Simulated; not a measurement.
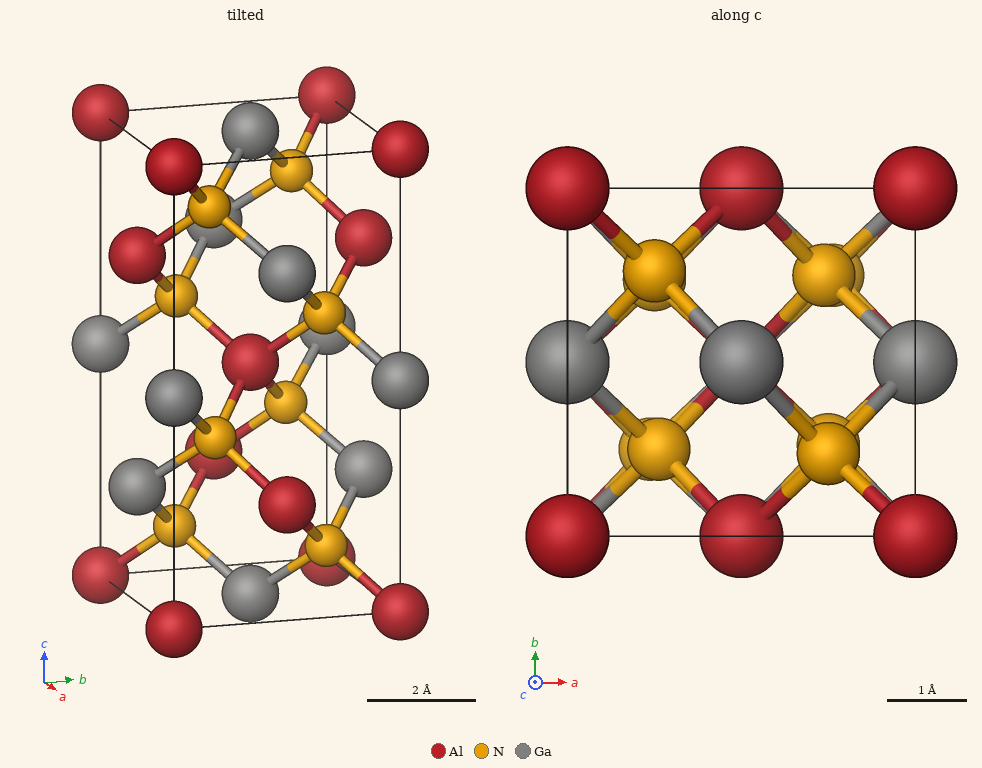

This ball-and-stick model is shown slightly off an axis and along the c axis. Lines trace the edges of the conventional unit cell.

AlGaN₂, chalcopyrite, space group I-42d (No. 122), a = 4.431 Å, b = 4.431 Å, c = 8.871 Å, α = 90.00°, β = 90.00°, γ = 90.00°. The model was built from a structure type filled with these elements by a generator (whether the compound takes this form wasn't checked). Earlier steps of the study may have refined or changed the cell and positions. It was run through an electronic-structure code as a DFT input.

This one geometry was computed with an electronic-structure code (DFT, plane waves, PAW) at five levels of theory: r2SCAN, PBE with spin-orbit coupling, HSE06, PBE and PBE0. It was relaxed beforehand with r2SCAN.

Question: Which level gives the highest pressure at this volume, and what does that say about its equilibrium volume?

Answer: Highest: PBE with spin-orbit coupling (5.4 GPa) and PBE (5.4 GPa), which points to the largest equilibrium volume. Lowest, with the smallest volume: r2SCAN (0.0 GPa), HSE06 (-0.3 GPa) and PBE0 (-0.5 GPa). Levels within 0.5 GPa of each other can't be told apart.

Question: How does the band gap change with the level of theory?

Answer: PBE with spin-orbit coupling: a gap of 2.91 eV, direct; PBE: a gap of 2.91 eV, direct; r2SCAN: a gap of 3.43 eV, direct; HSE06: a gap of 4.23 eV, direct; PBE0: a gap of 4.93 eV, direct.

Question: Collect the results in a table.

Answer:
| level | cutoff (eV) | k-mesh of the run's cell | gap (eV) | pressure (GPa) |
| --- | --- | --- | --- | --- |
| r2SCAN | 500 | 8×8×8 | 3.43 | 0.0 |
| PBE with spin-orbit coupling | 420 | 8×8×8 | 2.91 | 5.4 |
| HSE06 | 420 | 6×6×6 | 4.23 | -0.3 |
| PBE | 420 | 8×8×8 | 2.91 | 5.4 |
| PBE0 | 420 | 6×6×6 | 4.93 | -0.5 |

Gaps are taken on the k-mesh, the band path or extra points of each run.

Time and hardware: 5 timed runs behind this (inputs of 8 atoms) took 10 s to 1.8 min of wall time each (median 17 s), on 2 threads of AMD EPYC 7R13 (Zen 3), plus one NVIDIA H100 GPU for 3 of the runs. For example: PBE band structure, 11 s on 2 threads; r2SCAN single point, 17 s on 2 threads; PBE0 single point, 81 s on one NVIDIA H100 GPU, with 2 threads; HSE06 single point, 1.8 min on one NVIDIA H100 GPU, with 2 threads. This isn't a like-for-like benchmark. The hosts were shared with other jobs. The program was a development build.
